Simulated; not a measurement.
## Run report: Si25O48 (charge −1), geometry relaxation (part 2 of 3)

Continued. System: Si25O48 (defect cell, 73 atoms in the cell, total charge −1). Method: DFT, PBEsol, PAW, plane waves; cutoff 420 eV, 1×1×1 k-mesh, Fermi–Dirac smearing of 0.01 eV.

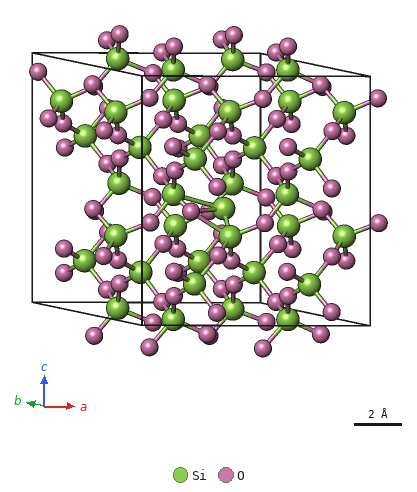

**Figure 1.** The input geometry (ball-and-stick view of the cell of the calculation, seen at an oblique angle; bonded neighbours outside the cell are drawn too).

What the program printed, continued:
```
relax step  11: F+E_penalty+E_count = -42527.75921369 eV  Δ(F+E_penalty+E_count) = -4.008e-2 eV  max|allowed force component| = 3.146e-1 eV/Å  Δτ_max = 0.1000 Å  (7 SCF iters, dr2 threshold 1.00e-4 eV, accepted)
preconditioner: auto → Resta (q_TF=auto, 2.362 Å⁻¹)  ε∞=3.1  [insulator: Δε(μ)=0.843 eV  Ē_g=16.455 eV  σ=0.010 eV  W_gap=1.00  n_scr=212 (ndim 8)  ℏωp=24.1 eV  f_vac=0.098  D(μ)=0.00/eV (n_scr^D=0)  ε∞_Penn≈3.1]
spin=Collinear: Resta preconditioning applied to the charge; magnetization (m = ρ↑ − ρ↓) channel mixes plain (no charge-response kernel on spin).
relax step  12: F+E_penalty+E_count = -42527.78726780 eV  Δ(F+E_penalty+E_count) = -2.805e-2 eV  max|allowed force component| = 6.079e-1 eV/Å  Δτ_max = 0.0988 Å  (7 SCF iters, dr2 threshold 3.90e-5 eV, accepted)
preconditioner: auto → Resta (q_TF=auto, 2.362 Å⁻¹)  ε∞=3.2  [insulator: Δε(μ)=0.805 eV  Ē_g=16.416 eV  σ=0.010 eV  W_gap=1.00  n_scr=212 (ndim 8)  ℏωp=24.1 eV  f_vac=0.099  D(μ)=0.00/eV (n_scr^D=0)  ε∞_Penn≈3.2]
spin=Collinear: Resta preconditioning applied to the charge; magnetization (m = ρ↑ − ρ↓) channel mixes plain (no charge-response kernel on spin).
relax step  13: F+E_penalty+E_count = -42527.83915491 eV  Δ(F+E_penalty+E_count) = -5.189e-2 eV  max|allowed force component| = 1.125e0 eV/Å  Δτ_max = 0.1646 Å  (7 SCF iters, dr2 threshold 1.00e-4 eV, accepted)
preconditioner: auto → Resta (q_TF=auto, 2.362 Å⁻¹)  ε∞=3.1  [insulator: Δε(μ)=0.919 eV  Ē_g=16.435 eV  σ=0.010 eV  W_gap=1.00  n_scr=212 (ndim 8)  ℏωp=24.1 eV  f_vac=0.099  D(μ)=0.00/eV (n_scr^D=0)  ε∞_Penn≈3.1]
spin=Collinear: Resta preconditioning applied to the charge; magnetization (m = ρ↑ − ρ↓) channel mixes plain (no charge-response kernel on spin).
relax step  14: F+E_penalty+E_count = -42527.95358305 eV  Δ(F+E_penalty+E_count) = -1.144e-1 eV  max|allowed force component| = 8.245e-1 eV/Å  Δτ_max = 0.0881 Å  (6 SCF iters, dr2 threshold 1.00e-4 eV, accepted)
preconditioner: auto → Resta (q_TF=auto, 2.362 Å⁻¹)  ε∞=3.1  [insulator: Δε(μ)=0.958 eV  Ē_g=16.452 eV  σ=0.010 eV  W_gap=1.00  n_scr=212 (ndim 8)  ℏωp=24.1 eV  f_vac=0.101  D(μ)=0.00/eV (n_scr^D=0)  ε∞_Penn≈3.1]
spin=Collinear: Resta preconditioning applied to the charge; magnetization (m = ρ↑ − ρ↓) channel mixes plain (no charge-response kernel on spin).
relax step  15: F+E_penalty+E_count = -42528.18776803 eV  Δ(F+E_penalty+E_count) = -2.342e-1 eV  max|allowed force component| = 6.090e-1 eV/Å  Δτ_max = 0.2000 Å  (7 SCF iters, dr2 threshold 1.00e-4 eV, accepted)
preconditioner: auto → Resta (q_TF=auto, 2.362 Å⁻¹)  ε∞=3.1  [insulator: Δε(μ)=1.043 eV  Ē_g=16.469 eV  σ=0.010 eV  W_gap=1.00  n_scr=212 (ndim 8)  ℏωp=24.1 eV  f_vac=0.102  D(μ)=0.00/eV (n_scr^D=0)  ε∞_Penn≈3.1]
spin=Collinear: Resta preconditioning applied to the charge; magnetization (m = ρ↑ − ρ↓) channel mixes plain (no charge-response kernel on spin).
relax step  16: F+E_penalty+E_count = -42528.32660216 eV  Δ(F+E_penalty+E_count) = -1.388e-1 eV  max|allowed force component| = 3.479e-1 eV/Å  Δτ_max = 0.2000 Å  (6 SCF iters, dr2 threshold 1.00e-4 eV, accepted)
preconditioner: auto → Resta (q_TF=auto, 2.362 Å⁻¹)  ε∞=3.1  [insulator: Δε(μ)=1.067 eV  Ē_g=16.452 eV  σ=0.010 eV  W_gap=1.00  n_scr=212 (ndim 8)  ℏωp=24.1 eV  f_vac=0.102  D(μ)=0.00/eV (n_scr^D=0)  ε∞_Penn≈3.1]
spin=Collinear: Resta preconditioning applied to the charge; magnetization (m = ρ↑ − ρ↓) channel mixes plain (no charge-response kernel on spin).
relax step  17: F+E_penalty+E_count = -42528.32625962 eV  Δ(F+E_penalty+E_count) = +3.425e-4 eV  max|allowed force component| = 5.249e-1 eV/Å  Δτ_max = 0.2000 Å  (6 SCF iters, dr2 threshold 3.95e-5 eV, rejected (line search))
preconditioner: auto → Resta (q_TF=auto, 2.362 Å⁻¹)  ε∞=3.1  [insulator: Δε(μ)=1.058 eV  Ē_g=16.464 eV  σ=0.010 eV  W_gap=1.00  n_scr=212 (ndim 8)  ℏωp=24.1 eV  f_vac=0.102  D(μ)=0.00/eV (n_scr^D=0)  ε∞_Penn≈3.1]
spin=Collinear: Resta preconditioning applied to the charge; magnetization (m = ρ↑ − ρ↓) channel mixes plain (no charge-response kernel on spin).
relax step  18: F+E_penalty+E_count = -42528.36111991 eV  Δ(F+E_penalty+E_count) = -3.452e-2 eV  max|allowed force component| = 1.584e-1 eV/Å  Δτ_max = 0.0979 Å  (8 SCF iters, accepted)
preconditioner: auto → Resta (q_TF=auto, 2.362 Å⁻¹)  ε∞=3.1  [insulator: Δε(μ)=1.082 eV  Ē_g=16.469 eV  σ=0.010 eV  W_gap=1.00  n_scr=212 (ndim 8)  ℏωp=24.1 eV  f_vac=0.102  D(μ)=0.00/eV (n_scr^D=0)  ε∞_Penn≈3.1]
spin=Collinear: Resta preconditioning applied to the charge; magnetization (m = ρ↑ − ρ↓) channel mixes plain (no charge-response kernel on spin).
relax step  19: F+E_penalty+E_count = -42528.37158621 eV  Δ(F+E_penalty+E_count) = -1.047e-2 eV  max|allowed force component| = 1.565e-1 eV/Å  Δτ_max = 0.1000 Å  (7 SCF iters, dr2 threshold 5.20e-6 eV, accepted)
preconditioner: auto → Resta (q_TF=auto, 2.362 Å⁻¹)  ε∞=3.1  [insulator: Δε(μ)=1.054 eV  Ē_g=16.479 eV  σ=0.010 eV  W_gap=1.00  n_scr=212 (ndim 8)  ℏωp=24.1 eV  f_vac=0.103  D(μ)=0.00/eV (n_scr^D=0)  ε∞_Penn≈3.1]
spin=Collinear: Resta preconditioning applied to the charge; magnetization (m = ρ↑ − ρ↓) channel mixes plain (no charge-response kernel on spin).
relax step  20: F+E_penalty+E_count = -42528.35453251 eV  Δ(F+E_penalty+E_count) = +1.705e-2 eV  max|allowed force component| = 3.615e-1 eV/Å  Δτ_max = 0.1500 Å  (8 SCF iters, dr2 threshold 5.08e-6 eV, rejected (line search))
preconditioner: auto → Resta (q_TF=auto, 2.362 Å⁻¹)  ε∞=3.1  [insulator: Δε(μ)=1.080 eV  Ē_g=16.472 eV  σ=0.010 eV  W_gap=1.00  n_scr=212 (ndim 8)  ℏωp=24.1 eV  f_vac=0.102  D(μ)=0.00/eV (n_scr^D=0)  ε∞_Penn≈3.1]
spin=Collinear: Resta preconditioning applied to the charge; magnetization (m = ρ↑ − ρ↓) channel mixes plain (no charge-response kernel on spin).
relax step  21: F+E_penalty+E_count = -42528.38504221 eV  Δ(F+E_penalty+E_count) = -1.346e-2 eV  max|allowed force component| = 1.075e-1 eV/Å  Δτ_max = 0.0750 Å  (9 SCF iters, accepted)
preconditioner: auto → Resta (q_TF=auto, 2.362 Å⁻¹)  ε∞=3.1  [insulator: Δε(μ)=1.077 eV  Ē_g=16.468 eV  σ=0.010 eV  W_gap=1.00  n_scr=212 (ndim 8)  ℏωp=24.1 eV  f_vac=0.103  D(μ)=0.00/eV (n_scr^D=0)  ε∞_Penn≈3.1]
spin=Collinear: Resta preconditioning applied to the charge; magnetization (m = ρ↑ − ρ↓) channel mixes plain (no charge-response kernel on spin).
relax step  22: F+E_penalty+E_count = -42528.39041656 eV  Δ(F+E_penalty+E_count) = -5.374e-3 eV  max|allowed force component| = 1.183e-1 eV/Å  Δτ_max = 0.0750 Å  (6 SCF iters, dr2 threshold 5.45e-6 eV, accepted)
preconditioner: auto → Resta (q_TF=auto, 2.362 Å⁻¹)  ε∞=3.1  [insulator: Δε(μ)=1.051 eV  Ē_g=16.483 eV  σ=0.010 eV  W_gap=1.00  n_scr=212 (ndim 8)  ℏωp=24.1 eV  f_vac=0.103  D(μ)=0.00/eV (n_scr^D=0)  ε∞_Penn≈3.1]
spin=Collinear: Resta preconditioning applied to the charge; magnetization (m = ρ↑ − ρ↓) channel mixes plain (no charge-response kernel on spin).
relax step  23: F+E_penalty+E_count = -42528.39926043 eV  Δ(F+E_penalty+E_count) = -8.844e-3 eV  max|allowed force component| = 1.259e-1 eV/Å  Δτ_max = 0.1125 Å  (7 SCF iters, dr2 threshold 6.61e-6 eV, accepted)
preconditioner: auto → Resta (q_TF=auto, 2.362 Å⁻¹)  ε∞=3.1  [insulator: Δε(μ)=1.067 eV  Ē_g=16.480 eV  σ=0.010 eV  W_gap=1.00  n_scr=212 (ndim 8)  ℏωp=24.1 eV  f_vac=0.103  D(μ)=0.00/eV (n_scr^D=0)  ε∞_Penn≈3.1]
spin=Collinear: Resta preconditioning applied to the charge; magnetization (m = ρ↑ − ρ↓) channel mixes plain (no charge-response kernel on spin).
relax step  24: F+E_penalty+E_count = -42528.40006337 eV  Δ(F+E_penalty+E_count) = -8.029e-4 eV  max|allowed force component| = 3.877e-1 eV/Å  Δτ_max = 0.1184 Å  (7 SCF iters, dr2 threshold 1.59e-5 eV, accepted)
preconditioner: auto → Resta (q_TF=auto, 2.362 Å⁻¹)  ε∞=3.1  [insulator: Δε(μ)=1.072 eV  Ē_g=16.477 eV  σ=0.010 eV  W_gap=1.00  n_scr=212 (ndim 8)  ℏωp=24.1 eV  f_vac=0.102  D(μ)=0.00/eV (n_scr^D=0)  ε∞_Penn≈3.1]
spin=Collinear: Resta preconditioning applied to the charge; magnetization (m = ρ↑ − ρ↓) channel mixes plain (no charge-response kernel on spin).
relax step  25: F+E_penalty+E_count = -42528.40038121 eV  Δ(F+E_penalty+E_count) = -3.178e-4 eV  max|allowed force component| = 3.106e-1 eV/Å  Δτ_max = 0.0725 Å  (5 SCF iters, dr2 threshold 1.00e-4 eV, accepted)
preconditioner: auto → Resta (q_TF=auto, 2.362 Å⁻¹)  ε∞=3.1  [insulator: Δε(μ)=1.030 eV  Ē_g=16.429 eV  σ=0.010 eV  W_gap=1.00  n_scr=212 (ndim 8)  ℏωp=24.1 eV  f_vac=0.102  D(μ)=0.00/eV (n_scr^D=0)  ε∞_Penn≈3.1]
spin=Collinear: Resta preconditioning applied to the charge; magnetization (m = ρ↑ − ρ↓) channel mixes plain (no charge-response kernel on spin).
relax step  26: F+E_penalty+E_count = -42528.32145861 eV  Δ(F+E_penalty+E_count) = +7.892e-2 eV  max|allowed force component| = 4.927e-1 eV/Å  Δτ_max = 0.1953 Å  (6 SCF iters, dr2 threshold 6.19e-5 eV, rejected (line search))
preconditioner: auto → Resta (q_TF=auto, 2.362 Å⁻¹)  ε∞=3.1  [insulator: Δε(μ)=1.066 eV  Ē_g=16.478 eV  σ=0.010 eV  W_gap=1.00  n_scr=212 (ndim 8)  ℏωp=24.1 eV  f_vac=0.102  D(μ)=0.00/eV (n_scr^D=0)  ε∞_Penn≈3.1]
spin=Collinear: Resta preconditioning applied to the charge; magnetization (m = ρ↑ − ρ↓) channel mixes plain (no charge-response kernel on spin).
  greatest PAW one-centre occupation: 0.867 electrons in one spin orbital (limit 2), on the O atom at site 41 (counted from 0), in its partial waves of l = 0
relax step  27: F+E_penalty+E_count = -42528.39660917 eV  Δ(F+E_penalty+E_count) = +3.772e-3 eV  max|allowed force component| = 3.129e-1 eV/Å  Δτ_max = 0.0563 Å  (10 SCF iters, rejected (line search))
SCF iter   1: F=—  HF=-42528.427332 eV  |F-HF|=—  |Δ(HF+E_count)|=         —  Δρ=1.11e-3 (↑1.11e-3 ↓1.11e-3)  dr2=3.26e-2  dr2_m=3.06e-4  M=1.000 μB ∫|m|=1.063 μB  β_m=0.30  ethr=7.12e-5  ⟨swp⟩=3.5  Hψ=1050  notcnv=0  defer=134
preconditioner: auto → Resta (q_TF=auto, 2.362 Å⁻¹)  ε∞=3.1  [insulator: Δε(μ)=1.080 eV  Ē_g=16.465 eV  σ=0.010 eV  W_gap=1.00  n_scr=212 (ndim 8)  ℏωp=24.1 eV  f_vac=0.102  D(μ)=0.00/eV (n_scr^D=0)  ε∞_Penn≈3.1]
spin=Collinear: Resta preconditioning applied to the charge; magnetization (m = ρ↑ − ρ↓) channel mixes plain (no charge-response kernel on spin).
SCF iter   2: F=—  HF=-42528.422965 eV  |F-HF|=—  |Δ(HF+E_count)|=   4.37e-3  Δρ=8.05e-4 (↑8.05e-4 ↓8.00e-4)  dr2=1.69e-2  dr2_m=1.62e-4  M=1.000 μB ∫|m|=1.063 μB  β_m=0.65  ethr=8.38e-6  ⟨swp⟩=2.0  Hψ=626  notcnv=0  defer=134
SCF iter   3: F=—  HF=-42528.418758 eV  |F-HF|=—  |Δ(HF+E_count)|=   4.21e-3  Δρ=2.12e-4 (↑2.08e-4 ↓2.12e-4)  dr2=1.26e-3  dr2_m=2.10e-6  M=1.000 μB ∫|m|=1.062 μB  β_m=0.56  ethr=4.35e-6  ⟨swp⟩=3.0  Hψ=723  notcnv=0  defer=134
SCF iter   4: F=—  HF=-42528.418478 eV  |F-HF|=—  |Δ(HF+E_count)|=   2.80e-4  Δρ=7.10e-5 (↑7.10e-5 ↓6.92e-5)  dr2=1.35e-4  dr2_m=7.60e-7  M=1.000 μB ∫|m|=1.062 μB  β_m=0.78  ethr=3.24e-7  ⟨swp⟩=2.0  Hψ=714  notcnv=0  defer=134
SCF iter   5: F=—  HF=-42528.418496 eV  |F-HF|=—  |Δ(HF+E_count)|=   1.74e-5  Δρ=3.61e-5 (↑3.60e-5 ↓3.61e-5)  dr2=3.10e-5  dr2_m=1.27e-8  M=1.000 μB ∫|m|=1.062 μB  β_m=0.69  ethr=3.48e-8  ⟨swp⟩=3.0  Hψ=716  notcnv=0  defer=134
SCF iter   6: F=—  HF=-42528.417338 eV  |F-HF|=—  |Δ(HF+E_count)|=   1.16e-3  Δρ=1.18e-5 (↑1.17e-5 ↓1.18e-5)  dr2=3.45e-6  dr2_m=6.79e-9  M=1.000 μB ∫|m|=1.062 μB  β_m=0.71  ethr=7.98e-9  ⟨swp⟩=2.0  Hψ=777  notcnv=0  defer=134
SCF iter   7: F=—  HF=-42528.417338 eV  |F-HF|=—  |Δ(HF+E_count)|=   6.21e-8  Δρ=4.20e-6 (↑4.20e-6 ↓4.15e-6)  dr2=5.25e-7  dr2_m=1.66e-9  M=1.000 μB ∫|m|=1.062 μB  β_m=0.79  ethr=8.87e-10  ⟨swp⟩=2.0  Hψ=713  notcnv=0  defer=134
SCF iter   8: F=-42528.417338 eV  HF=-42528.417338 eV  |F-HF|=1.10e-8  |Δ(HF+E_count)|=   3.54e-7  Δρ=1.13e-6 (↑1.13e-6 ↓1.13e-6)  dr2=4.15e-8  dr2_m=8.76e-11  M=1.000 μB ∫|m|=1.062 μB  ethr=2.57e-11  ⟨swp⟩=17.0  Hψ=4340  notcnv=0
SCF 28 converged in 8 iterations: F = -42528.417338 eV  dr2 = 4.15e-8
relax step  28: F+E_penalty+E_count = -42528.41733849 eV  Δ(F+E_penalty+E_count) = -1.696e-2 eV  max|allowed force component| = 7.524e-2 eV/Å  Δτ_max = 0.0281 Å  (8 SCF iters, accepted)
SCF iter   1: F=—  HF=-42528.420075 eV  |F-HF|=—  |Δ(HF+E_count)|=         —  Δρ=3.55e-4 (↑3.55e-4 ↓3.50e-4)  dr2=2.72e-3  dr2_m=1.03e-5  M=1.000 μB ∫|m|=1.062 μB  β_m=0.30  ethr=8.56e-6  ⟨swp⟩=3.0  Hψ=1049  notcnv=0  defer=134
preconditioner: auto → Resta (q_TF=auto, 2.362 Å⁻¹)  ε∞=3.1  [insulator: Δε(μ)=1.060 eV  Ē_g=16.464 eV  σ=0.010 eV  W_gap=1.00  n_scr=212 (ndim 8)  ℏωp=24.1 eV  f_vac=0.103  D(μ)=0.00/eV (n_scr^D=0)  ε∞_Penn≈3.1]
spin=Collinear: Resta preconditioning applied to the charge; magnetization (m = ρ↑ − ρ↓) channel mixes plain (no charge-response kernel on spin).
SCF iter   2: F=—  HF=-42528.419719 eV  |F-HF|=—  |Δ(HF+E_count)|=   3.56e-4  Δρ=2.57e-4 (↑2.57e-4 ↓2.54e-4)  dr2=1.45e-3  dr2_m=5.61e-6  M=1.000 μB ∫|m|=1.062 μB  β_m=0.65  ethr=6.98e-7  ⟨swp⟩=1.0  Hψ=618  notcnv=0  defer=134
SCF iter   3: F=—  HF=-42528.419358 eV  |F-HF|=—  |Δ(HF+E_count)|=   3.61e-4  Δρ=4.84e-5 (↑4.82e-5 ↓4.84e-5)  dr2=5.14e-5  dr2_m=7.82e-8  M=1.000 μB ∫|m|=1.062 μB  β_m=0.59  ethr=3.73e-7  ⟨swp⟩=2.0  Hψ=711  notcnv=0  defer=134
SCF iter   4: F=—  HF=-42528.418182 eV  |F-HF|=—  |Δ(HF+E_count)|=   1.18e-3  Δρ=2.01e-5 (↑2.00e-5 ↓2.01e-5)  dr2=7.42e-6  dr2_m=3.78e-8  M=1.000 μB ∫|m|=1.062 μB  β_m=0.79  ethr=1.32e-8  ⟨swp⟩=2.0  Hψ=735  notcnv=0  defer=134
SCF iter   5: F=—  HF=-42528.418183 eV  |F-HF|=—  |Δ(HF+E_count)|=   1.72e-6  Δρ=8.99e-6 (↑8.98e-6 ↓8.99e-6)  dr2=1.82e-6  dr2_m=8.40e-10  M=1.000 μB ∫|m|=1.062 μB  β_m=0.69  ethr=1.91e-9  ⟨swp⟩=3.0  Hψ=759  notcnv=0  defer=134
SCF iter   6: F=—  HF=-42528.418183 eV  |F-HF|=—  |Δ(HF+E_count)|=   6.16e-7  Δρ=2.63e-6 (↑2.59e-6 ↓2.63e-6)  dr2=1.73e-7  dr2_m=3.34e-10  M=1.000 μB ∫|m|=1.062 μB  β_m=0.77  ethr=4.68e-10  ⟨swp⟩=2.0  Hψ=711  notcnv=0  defer=134
SCF iter   7: F=-42528.418183 eV  HF=-42528.418183 eV  |F-HF|=7.28e-12  |Δ(HF+E_count)|=   2.75e-8  Δρ=1.13e-6 (↑1.12e-6 ↓1.13e-6)  dr2=3.84e-8  dr2_m=5.42e-11  M=1.000 μB ∫|m|=1.062 μB  ethr=2.57e-11  ⟨swp⟩=16.0  Hψ=4028  notcnv=0
SCF 29 converged in 7 iterations: F = -42528.418183 eV  dr2 = 3.84e-8
relax step  29: F+E_penalty+E_count = -42528.41818270 eV  Δ(F+E_penalty+E_count) = -8.442e-4 eV  max|allowed force component| = 1.333e-2 eV/Å  Δτ_max = 0.0084 Å  (7 SCF iters, accepted)
```

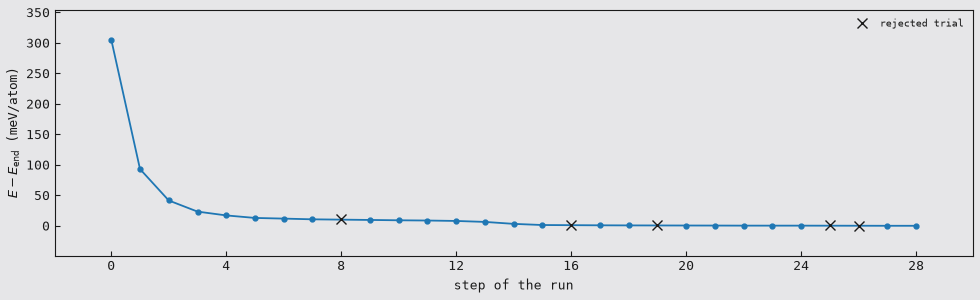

**Figure 2.** Progress of the relaxation, step by step (the first geometry is step 0 here and step 1 in the log).

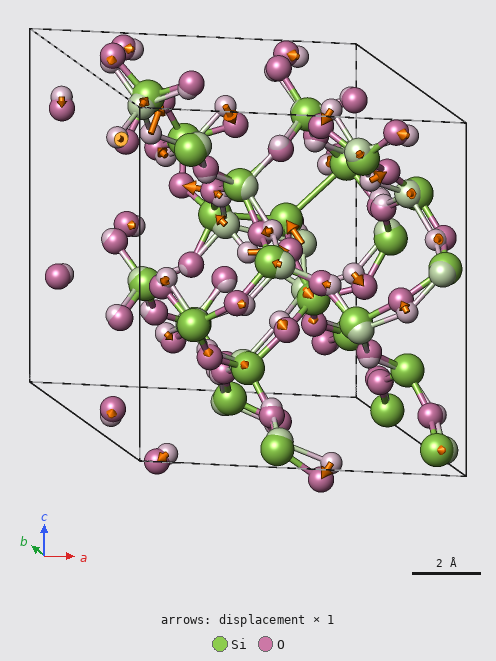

**Figure 3.** Start (faint) and end (solid) with the displacements as orange arrows, at true length (ball-and-stick view of the cell of the calculation (origin shifted), seen slightly off an axis). After 28 geometry steps the energy has fallen by 305 meV per atom. The largest force component goes from 49 to 0.013 eV/Å. The line search rejected the trial steps at points 8, 16, 19, 25, 26 (counted from 0) and went back. The atom that moves furthest is O42 (1.25 Å). Largest moves by element: O 1.25 Å, Si 0.89 Å. The lattice vectors keep their values. Distances before and after: Si18–O42 1.156 → 2.562 Å, Si13–Si25 1.645 → 2.917 Å, Si8–Si25 3.043 → 2.456 Å, Si13–O42 2.043 → 1.598 Å. Near contacts open: Si13–Si25 (1.64 → 2.92 Å), Si18–O42 (1.16 → 2.56 Å). Among the angles that change: Si13–O42–Si25 48.1° → 122.6°, Si18–Si25–O42 27.7° → 78.8°, O34–Si13–O42 82.2° → 109.0°. (Atoms are counted from 1 in the order of the input.)

```
SCF converged after 7 iterations
Magnetization: 1.0000 μB (195.0000 up, 194.0000 down)
Absolute magnetization: 1.0656 μB (∫|ρ↑−ρ↓|, with the PAW one-centre terms)
Spin contamination: 0.0035 ħ² per cell (⟨S²⟩ above its minimum at these occupations)
Per-site moments (μB) at R_I (Å): [(-1.325903501862636e-6, 0.6670044505458638), (9.173512457526832e-5, 0.664910043107672), (0.00012005739451555639, 0.6666929374534302), (-1.4421355254676648e-5, 0.657550095158608), (5.186860085708689e-6, 0.666308545388483), (1.0223367013019023e-5, 0.664295467003363), (-5.858334543394531e-5, 0.6672080002825522), (0.009402878076765537, 0.6892364396595219), (-3.358953
Free energy (F): -42528.418183 eV
Harris-Foulkes:  -42528.418183 eV  (|F-HF|=7.28e-12)
Internal energy: -42528.418183 eV  (E = F + TS)
E sigma→0 (E₀):  -42528.418183 eV
Fermi energy:    7.102406 eV
--- Per-component energies (eV) ---
  E_band       = -1615.569216
  E_kinetic    = 9682.011242
  E_local      = -23707.077588  (includes V_loc(G=0)·N_el)
  E_nonlocal   = 2934.972246
  E_hartree    = 8511.777469
  E_xc         = -4903.707276
  E_vxc        = -5710.440438  (∫ρ·V_xc dr)
  E_paw        = -19840.215910  (= ΣΔE_a)
  E_vpaw       = -1838.716470  (= ΣTr[D̂ρ^β])
  E_aug_tail   = 0.124128  (compensation charges beyond the density's cutoff)
  E_ewald      = -15208.785328
  E_core_change = 2.482836  (= ΣΔE_core)
  E_smearing   = -0.000000  (= −TS)
  E_closure    = 0.000000  (closes the sum)
  E_deformation_potential = -11.950218  (in the stress; not in F)
  Σ components = -42528.418183   (vs F -42528.418183, Δ=0.00e0)
```

Timing: the PBEsol relaxation behind this (73 atoms in its input) took 10 min of wall time on 8 threads of Arm Neoverse V2. Launch command: `dft run in.yaml --threads 8 --pin off --max-ram 15200MiB --runs-dir r --events-out ev --progress --plain`. The host was shared, so the time is rough. The program was a development build.
